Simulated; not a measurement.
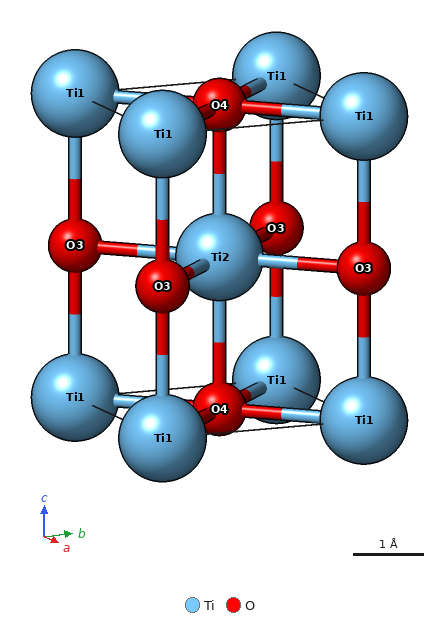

Figure 1. The structure (ball-and-stick view of the cell of the calculation, seen slightly off an axis; atoms are numbered from 1 in the order of the input).

**TiO: one change and its effect**

System: TiO (4 atoms in the cell).
Method of the first run: DFT with PBE, PAW plane waves, spin-polarised.

The structure is a generated one, with these elements put on the sites of a known structure type; it need not be a known phase. Text and figures count atoms from 1; the logs count them from 0 in places.

## The input, the first run
```yaml
crystal:
  lattice:
    - [2.22016032, 2.22016032, 0.0]
    - [-2.22016032, 2.22016032, 0.0]
    - [0.0, 0.0, 4.44032064]
  atoms:
    - { symbol: Ti, position: [0.0, 0.0, 0.0] }
    - { symbol: Ti, position: [0.5, 0.5, 0.5] }
    - { symbol: O, position: [0.0, 0.0, 0.5] }
    - { symbol: O, position: [0.5, 0.5, 0.0] }
kpoints:
  mp_grid: { grid: [6, 6, 4], shift: [0, 0, 0] }
magnetization:
  spin_polarized: true
scf:
  occupations: { method: fermi_dirac }
hamiltonian:
  pseudopotentials: { kind: paw }
  xc: pbe
basis:
  ecutwfc: 420
output:
  forces: true
  stress: true
  eigenvalues: true
```

Launched with:
```bash
dft run input.yaml --threads 1 --pin off --max-ram 2560MiB --backend cpu --events-out ev --progress --plain --runs-dir out
```

Hardware: 1 thread of an Arm (aarch64) CPU, shared host.

## Output, shortened to warnings, some set-up lines, iterations and results (the first run)
```
Basis set: ecut = 420 eV, 855 PW (Γ), exchange–correlation on 48×48×60 points (8 copies of the dense FFT grid, shifted against one another)
Symmetry: 32 space group operations
k-points: 30 of 144
Initial density: superposition of atomic densities (chi_scale 0.1, normalization cell, long waves kept (reshape's long-wave potential 0.00 eV rms))
[...]
SCF iter   1: F=—  HF=-6138.991268 eV  |F-HF|=—  |Δ(HF+E_count)|=         —  Δρ=5.86e-2 (↑5.86e-2 ↓5.86e-2)  dr2=5.39e0  dr2_m=0.00e0  M=0.000 μB ∫|m|=0.000 μB  β_m=0.30  …
SCF iter   2: F=—  HF=-6135.676896 eV  |F-HF|=—  |Δ(HF+E_count)|=    3.31e0  Δρ=1.07e-1 (↑1.07e-1 ↓7.35e-2)  dr2=1.04e0  dr2_m=3.15e0  M=3.807 μB ∫|m|=3.807 μB  ethr=3.10e-3  …
SCF iter   3: F=—  HF=-6137.698567 eV  |F-HF|=—  |Δ(HF+E_count)|=         —  Δρ=4.39e-2 (↑2.59e-2 ↓4.39e-2)  dr2=7.33e-1  dr2_m=3.10e-1  M=2.426 μB ∫|m|=2.427 μB  β_m=0.30  …
SCF iter   4: F=—  HF=-6137.709864 eV  |F-HF|=—  |Δ(HF+E_count)|=   1.13e-2  Δρ=3.53e-2 (↑2.28e-2 ↓3.53e-2)  dr2=1.92e-1  dr2_m=2.82e-1  M=2.171 μB ∫|m|=2.172 μB  β_m=0.65  …
SCF iter   5: F=—  HF=-6137.943030 eV  |F-HF|=—  |Δ(HF+E_count)|=   2.33e-1  Δρ=1.92e-2 (↑1.66e-2 ↓1.92e-2)  dr2=3.01e-2  dr2_m=1.17e-1  M=1.541 μB ∫|m|=1.542 μB  β_m=0.82  …
SCF iter   6: F=—  HF=-6138.060897 eV  |F-HF|=—  |Δ(HF+E_count)|=   1.18e-1  Δρ=6.72e-3 (↑6.72e-3 ↓4.89e-3)  dr2=1.33e-2  dr2_m=9.20e-3  M=0.891 μB ∫|m|=0.892 μB  β_m=0.89  …
SCF iter   7: F=—  HF=-6138.072231 eV  |F-HF|=—  |Δ(HF+E_count)|=   1.13e-2  Δρ=3.52e-3 (↑3.52e-3 ↓2.94e-3)  dr2=1.44e-3  dr2_m=3.81e-3  M=0.640 μB ∫|m|=0.640 μB  β_m=0.94  …
SCF iter   8: F=—  HF=-6138.078726 eV  |F-HF|=—  |Δ(HF+E_count)|=   6.49e-3  Δρ=1.89e-3 (↑1.52e-3 ↓1.89e-3)  dr2=2.20e-4  dr2_m=1.12e-3  M=0.402 μB ∫|m|=0.402 μB  β_m=0.97  …
SCF iter   9: F=—  HF=-6138.081841 eV  |F-HF|=—  |Δ(HF+E_count)|=   3.12e-3  Δρ=5.57e-4 (↑5.13e-4 ↓5.57e-4)  dr2=1.99e-5  dr2_m=1.09e-4  M=0.136 μB ∫|m|=0.136 μB  β_m=0.99  …
SCF iter  10: F=—  HF=-6138.082185 eV  |F-HF|=—  |Δ(HF+E_count)|=   3.44e-4  Δρ=2.55e-4 (↑2.55e-4 ↓2.39e-4)  dr2=2.30e-6  dr2_m=2.38e-5  M=0.061 μB ∫|m|=0.061 μB  β_m=0.99  …
SCF iter  11: F=—  HF=-6138.081827 eV  |F-HF|=—  |Δ(HF+E_count)|=         —  Δρ=1.55e-5 (↑1.55e-5 ↓1.55e-5)  dr2=1.27e-7  dr2_m=0.00e0  M=0.000 μB ∫|m|=0.000 μB  β_m=0.99  …
SCF iter  12: F=-6138.081827 eV  HF=-6138.081827 eV  |F-HF|=2.20e-8  |Δ(HF+E_count)|=   1.14e-7  Δρ=5.66e-6 (↑5.66e-6 ↓5.66e-6)  dr2=4.58e-8  dr2_m=0.00e0  M=0.000 μB …
SCF 1 converged in 12 iterations: F = -6138.081827 eV  dr2 = 4.58e-8
SCF converged after 12 iterations
Magnetization: 0.0000 μB (18.0000 up, 18.0000 down)
Absolute magnetization: 0.0000 μB (∫|ρ↑−ρ↓|)
Spin contamination: 0.0000 ħ² per cell (⟨S²⟩ above its minimum at these occupations)
Per-site moments (μB) at R_I (Å): [(0.0, 0.9158161320000001), (0.0, 0.9158161320000001), (0.0, 0.9158161320000001), (0.0, 0.9158161320000001)]
Free energy (F): -6138.081827 eV
Harris-Foulkes:  -6138.081827 eV  (|F-HF|=2.20e-8)
Internal energy: -6137.952995 eV  (E = F + TS)
E sigma→0 (E₀):  -6138.017411 eV
Entropy (-TS):   -0.128833 eV (-32.208 meV/atom)
Fermi energy:    15.406392 eV
--- Per-component energies (eV) ---
  E_band       = -260.783554
  E_kinetic    = 894.050364
  E_local      = -1991.389188  (includes V_loc(G=0)·N_el)
  E_nonlocal   = 115.185900
  E_hartree    = 783.780112
  E_xc         = -342.240259
  E_vxc        = -432.065855  (∫ρ·V_xc dr)
  E_paw        = -2412.150704  (= ΣΔE_a)
  E_vpaw       = -414.126268  (= ΣTr[D̂ρ^β])
  E_aug_tail   = 0.005171  (compensation charges beyond the density's cutoff)
  E_ewald      = -3185.194391
  E_smearing   = -0.128833  (= −TS)
  E_closure    = -0.000000  (closes the sum)
  Σ components = -6138.081827   (vs F -6138.081827, Δ=0.00e0)
--- Forces (eV/Å), atoms counted from 1 ---
  atom   1  Ti     0.00000000     0.00000000     0.00000000
  atom   2  Ti     0.00000000     0.00000000    -0.00000000
  atom   3  O     -0.00000000    -0.00000000    -0.00000000
  atom   4  O      0.00000000    -0.00000000     0.00000000
  max |Σ_I F_I| component: 1.56e-29 eV/Å
--- Stress (GPa, compression-positive) ---
      -18.091999       0.000000       0.000000
        0.000000     -18.091999       0.000000
        0.000000       0.000000     -18.837883
  P = ⅓ Tr σ = -18.3406 GPa (-183.406 kbar)
```

The input of the second run differs as follows (lines with − go, lines with + come):
```diff
-  occupations: { method: fermi_dirac }
+  occupations: { method: tetrahedron_uncorrected }
```

How does the second run compare with the first run?

The energy of the second run (smearing taken to zero) is 42.4 meV per atom higher, which measures how much it depends on this numerical setting. The pressure goes from −18.34 to −17.62 GPa. The SCF takes 13 iterations against 12.

## Output, shortened to warnings, some set-up lines, iterations and results (the second run)
```
Basis set: ecut = 420 eV, 855 PW (Γ), exchange–correlation on 48×48×60 points (8 copies of the dense FFT grid, shifted against one another)
Symmetry: 32 space group operations
k-points: 30 of 144
Initial density: superposition of atomic densities (chi_scale 0.1, normalization cell, long waves kept (reshape's long-wave potential 0.00 eV rms))
[...]
SCF iter   1: F=—  HF=-6138.736495 eV  |F-HF|=—  |Δ(HF+E_count)|=         —  Δρ=5.87e-2 (↑5.87e-2 ↓5.87e-2)  dr2=5.41e0  dr2_m=0.00e0  M=0.000 μB ∫|m|=0.000 μB  β_m=0.30  …
SCF iter   2: F=—  HF=-6135.413011 eV  |F-HF|=—  |Δ(HF+E_count)|=    3.32e0  Δρ=1.11e-1 (↑1.11e-1 ↓7.56e-2)  dr2=1.10e0  dr2_m=3.35e0  M=3.918 μB ∫|m|=3.918 μB  ethr=3.10e-3  …
SCF iter   3: F=—  HF=-6137.427801 eV  |F-HF|=—  |Δ(HF+E_count)|=         —  Δρ=4.32e-2 (↑2.55e-2 ↓4.32e-2)  dr2=8.09e-1  dr2_m=2.73e-1  M=2.613 μB ∫|m|=2.615 μB  β_m=0.30  …
SCF iter   4: F=—  HF=-6137.416531 eV  |F-HF|=—  |Δ(HF+E_count)|=   1.13e-2  Δρ=3.51e-2 (↑2.20e-2 ↓3.51e-2)  dr2=2.16e-1  dr2_m=2.66e-1  M=2.338 μB ∫|m|=2.340 μB  β_m=0.65  …
SCF iter   5: F=—  HF=-6137.642553 eV  |F-HF|=—  |Δ(HF+E_count)|=   2.26e-1  Δρ=2.04e-2 (↑1.86e-2 ↓2.04e-2)  dr2=2.24e-2  dr2_m=1.43e-1  M=1.636 μB ∫|m|=1.638 μB  β_m=0.82  …
SCF iter   6: F=—  HF=-6137.804463 eV  |F-HF|=—  |Δ(HF+E_count)|=   1.62e-1  Δρ=1.02e-2 (↑1.02e-2 ↓7.76e-3)  dr2=2.02e-2  dr2_m=2.69e-2  M=0.847 μB ∫|m|=0.848 μB  β_m=0.91  …
SCF iter   7: F=—  HF=-6137.840428 eV  |F-HF|=—  |Δ(HF+E_count)|=   3.60e-2  Δρ=3.78e-3 (↑3.78e-3 ↓3.36e-3)  dr2=2.51e-3  dr2_m=4.45e-3  M=0.375 μB ∫|m|=0.375 μB  β_m=0.96  …
SCF iter   8: F=—  HF=-6137.847740 eV  |F-HF|=—  |Δ(HF+E_count)|=   7.31e-3  Δρ=1.43e-3 (↑6.61e-4 ↓1.43e-3)  dr2=4.86e-4  dr2_m=3.69e-4  M=0.106 μB ∫|m|=0.106 μB  β_m=0.98  …
SCF iter   9: F=—  HF=-6137.848256 eV  |F-HF|=—  |Δ(HF+E_count)|=   5.15e-4  Δρ=3.42e-4 (↑3.42e-4 ↓2.45e-4)  dr2=1.31e-5  dr2_m=3.24e-5  M=-0.028 μB ∫|m|=0.028 μB  β_m=0.99  …
SCF iter  10: F=—  HF=-6137.847838 eV  |F-HF|=—  |Δ(HF+E_count)|=         —  Δρ=3.96e-5 (↑3.96e-5 ↓3.96e-5)  dr2=2.29e-6  dr2_m=0.00e0  M=0.000 μB ∫|m|=0.000 μB  β_m=0.99  …
SCF iter  11: F=—  HF=-6137.847839 eV  |F-HF|=—  |Δ(HF+E_count)|=   1.93e-7  Δρ=1.44e-5 (↑1.44e-5 ↓1.44e-5)  dr2=2.31e-7  dr2_m=0.00e0  M=0.000 μB ∫|m|=0.000 μB  β_m=0.98  …
SCF iter  12: F=—  HF=-6137.847839 eV  |F-HF|=—  |Δ(HF+E_count)|=   3.43e-8  Δρ=8.79e-6 (↑8.79e-6 ↓8.79e-6)  dr2=1.10e-7  dr2_m=0.00e0  M=0.000 μB ∫|m|=0.000 μB  β_m=0.94  …
SCF iter  13: F=-6137.847839 eV  HF=-6137.847839 eV  |F-HF|=4.13e-8  |Δ(HF+E_count)|=   3.09e-9  Δρ=5.67e-6 (↑5.67e-6 ↓5.67e-6)  dr2=4.72e-8  dr2_m=0.00e0  M=0.000 μB …
SCF 1 converged in 13 iterations: F = -6137.847839 eV  dr2 = 4.72e-8
SCF converged after 13 iterations
Magnetization: 0.0000 μB (18.0000 up, 18.0000 down)
Absolute magnetization: 0.0000 μB (∫|ρ↑−ρ↓|)
Spin contamination: 0.0000 ħ² per cell (⟨S²⟩ above its minimum at these occupations)
Per-site moments (μB) at R_I (Å): [(0.0, 0.9158161320000001), (0.0, 0.9158161320000001), (0.0, 0.9158161320000001), (0.0, 0.9158161320000001)]
Free energy (F): -6137.847839 eV
Harris-Foulkes:  -6137.847839 eV  (|F-HF|=4.13e-8)
Internal energy: -6137.821050 eV  (E = F + TS)
E sigma→0 (E₀):  -6137.847839 eV
Entropy (-TS):   -0.026789 eV (-6.697 meV/atom)
Fermi energy:    15.376743 eV
--- Per-component energies (eV) ---
  E_band       = -260.528125
  E_kinetic    = 894.187257
  E_local      = -1991.564921  (includes V_loc(G=0)·N_el)
  E_nonlocal   = 115.287817
  E_hartree    = 783.873924
  E_xc         = -342.216376
  E_vxc        = -432.032544  (∫ρ·V_xc dr)
  E_paw        = -2412.199537  (= ΣΔE_a)
  E_vpaw       = -414.160654  (= ΣTr[D̂ρ^β])
  E_aug_tail   = 0.005177  (compensation charges beyond the density's cutoff)
  E_ewald      = -3185.194391
  E_smearing   = -0.026789  (= −TS)
  E_closure    = 0.000000  (closes the sum)
  Σ components = -6137.847839   (vs F -6137.847839, Δ=0.00e0)
--- Forces (eV/Å), atoms counted from 1 ---
  atom   1  Ti     0.00000000    -0.00000000     0.00000000
  atom   2  Ti    -0.00000000    -0.00000000     0.00000000
  atom   3  O     -0.00000000    -0.00000000     0.00000000
  atom   4  O      0.00000000    -0.00000000     0.00000000
  max |Σ_I F_I| component: 2.41e-29 eV/Å
--- Stress (GPa, compression-positive) ---
      -17.312332       0.000000       0.000000
        0.000000     -17.312332       0.000000
        0.000000       0.000000     -18.244280
  P = ⅓ Tr σ = -17.6230 GPa (-176.230 kbar)
```

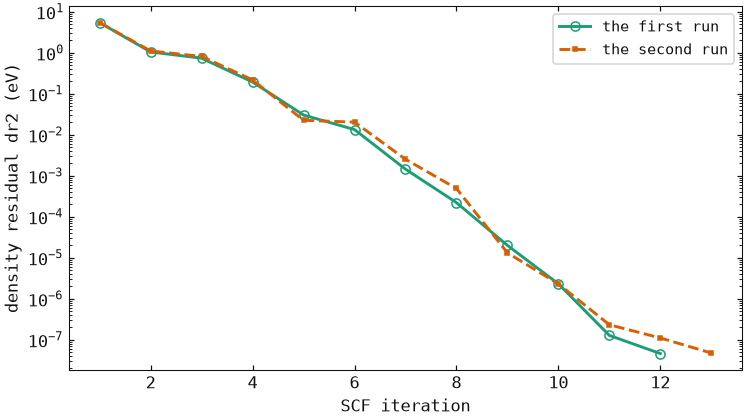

Figure 2. Convergence of the two runs: density residual dr2 against the SCF iteration. The first run takes 12 iterations in all, and the second run takes 13.

## The two runs side by side

| quantity | the first run | the second run |
| --- | --- | --- |
| outcome | converged | converged |
| free energy per atom (eV) | −1534.5205 | −1534.4620 |
| energy per atom, smearing taken to zero (eV) | −1534.5044 | −1534.4620 |
| net moment of the cell (μB) | 0.00 | 0.00 |
| absolute moment of the cell (μB) | 0.00 | 0.00 |
| pressure (GPa) | −18.34 | −17.62 |
| largest force (eV/Å) | 0.000 | 0.000 |
| SCF iterations | 12 | 13 |
| irreducible k-points | 30 | 30 |
| plane waves at Γ | 855 | 855 |
| wall time (shared host) | 4.9 s | 4.8 s |

For both runs: Warnings: spin is on but no starting moments are given; no lower state was ruled out. For the first run: The cell is under a tension of 18.3 GPa at this level, so it is not at its volume of zero pressure. For the second run: The cell is under a tension of 17.6 GPa at this level, so it is not at its volume of zero pressure.
